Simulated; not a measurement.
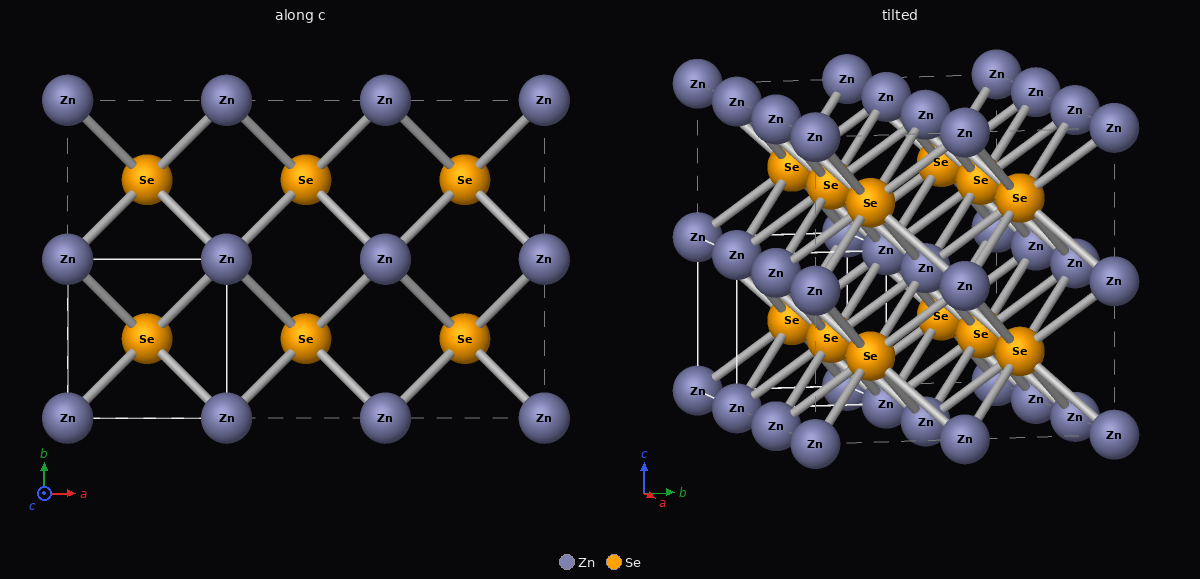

The image is a ball-and-stick drawing of a crystal, viewed along the c axis and slightly off an axis. Solid lines give the conventional unit cell, repeated here 3×2×2 times.

ZnSe, space group Pm-3m (No. 221), a = 3.33 Å, b = 3.33 Å, c = 3.33 Å, α = 90.00°, β = 90.00°, γ = 90.00°.

All computed values are from the program, DFT, HSE06, plane waves, PAW. Settings: an energy cutoff of 420 eV, the zone sampled with 4×4×4 points, Fermi-Dirac smearing of 0.02 eV, no spin polarisation.

**Metal or not?**

No gap: in this calculation bands cross the Fermi level.

**What is the pressure at this volume?**

The computed pressure is 1.7 GPa (compressed: it would expand).

Its origin is a structure type filled with these elements by a generator (whether the compound takes this form wasn't checked). Earlier steps of the study may have refined or changed the cell and positions. The program was used for an electronic-structure calculation on it.

Timing: the HSE06 single point behind this (2 atoms in its input) needed 11 s of wall time on 4 threads of Arm Neoverse N1, with a peak memory of 0.69 GiB. The host was shared with other jobs. The program was a development build.
